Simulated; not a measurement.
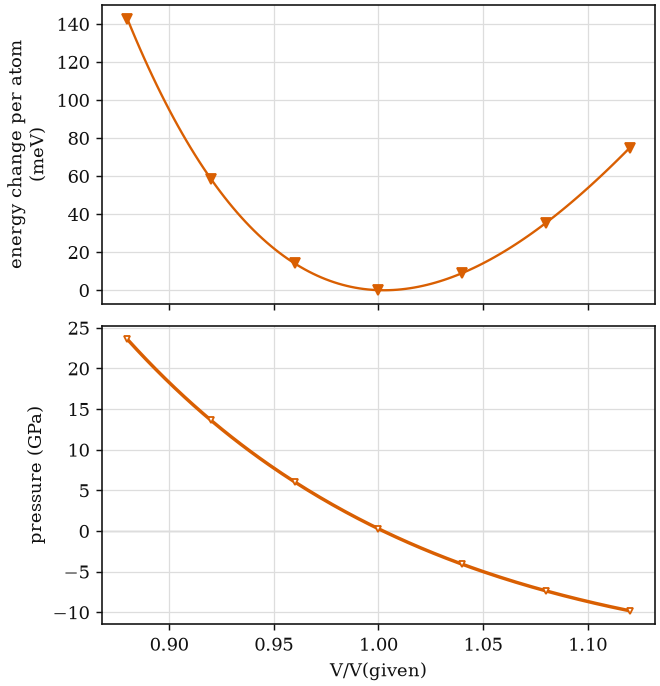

The picture above shows the energy change per atom and pressure against V/V(given) for Au, space group P6_3/mmc (No. 194).

Cell as given: a = 2.935 Å, b = 2.935 Å, c = 4.923 Å, α = 90.00°, β = 90.00°, γ = 120.00°; 2 atoms.

Calculation: plane-wave DFT, scalar-relativistic PAW made under PBE with cores redone for the functional, no dispersion; the given relaxed cell is scaled uniformly, energy at zero smearing counts from the unscaled cell, pressure at the given Fermi-Dirac smearing is positive in compression. Level: revPBE, no spin polarisation.

- wave cutoff: 420 eV
- smearing width: 0.1 eV
- k mesh: 14×14×7

V(given) is 18.36 Å³/atom.

Tabulate the plotted points.

```
V/V(given)  energy change per atom (meV)  pressure (GPa)
      0.88                           143           23.60
      0.92                            58           13.62
      0.96                            14            6.04
      1.00                             0            0.28
      1.04                             9           -4.08
      1.08                            35           -7.36
      1.12                            75           -9.81
```

Timing: 7 timed runs behind this (revPBE equation of state; inputs of 2 atoms) needed 1.4 to 2.1 s of wall time each (median 1.6 s), on 2 threads of Arm Neoverse V2. The hosts were shared, so the times are rough. The program was a development build.
